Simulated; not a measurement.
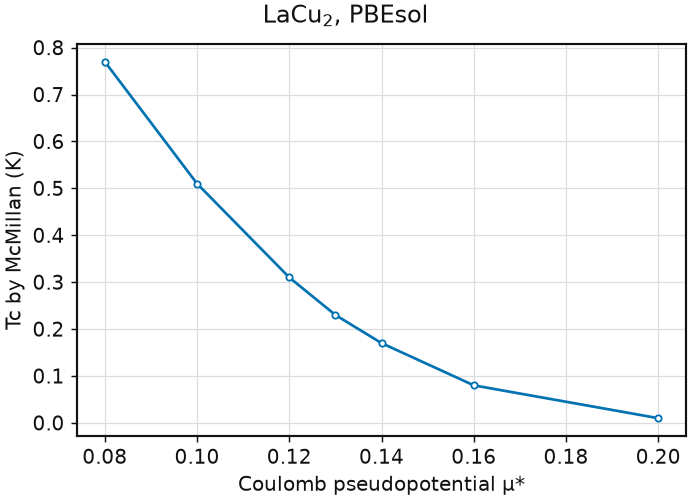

The figure shows the Tc by McMillan against Coulomb pseudopotential μ* for LaCu₂, space group P6/mmm (No. 191) (cell built by us, not taken from a database).

The given structure:
```xyz
3
Lattice="4.2505 0.0000 0.0000 -2.1252 3.6810 0.0000 0.0000 0.0000 3.8087" Properties=species:S:1:pos:R:3 pbc="T T T"
La    0.0000    0.0000    0.0000
Cu    0.0000    2.4540    1.9043
Cu    2.1252    1.2270    1.9043
```

How it was computed, with an electronic-structure code: plane-wave density functional theory, PAW datasets, Methfessel-Paxton smearing 0.2 eV: electron-phonon coupling from a displaced supercell and closed forms of the transition temperature against the Coulomb pseudopotential; spin fluctuations left out. Level: PBEsol, no spin polarisation.

PAW set soft_2; wave cutoff 420 eV; k mesh 10×10×10; supercell (2, 2, 2); fine mesh 20×20×20.

Read off the course of the Tc by McMillan.

It falls from 0.77 K at Coulomb pseudopotential μ* 0.08 to 0.01 K at 0.20.

What does the calculation give for the electron-phonon coupling λ?

0.407.

What does the calculation give for the logarithmic mean phonon energy?

9.4 meV.

What does the calculation give for the density of states at the Fermi level, per spin,?

0.861 1/eV/cell.

Note: no spin-orbit coupling, which matters for these elements; not converged in the fine mesh; small supercell, couplings not converged in it.

Cost: the PBEsol phonon run behind this took 5 min of wall time on 8 threads of AMD EPYC 7R43 (Zen 3), with a peak memory of 6.7 GiB. The command was `dft run input.yaml --threads 8 --pin off --max-ram 15360MiB --backend cpu --events-out ev --progress --plain --runs-dir out`. The host was shared with other jobs. The program was a development build.
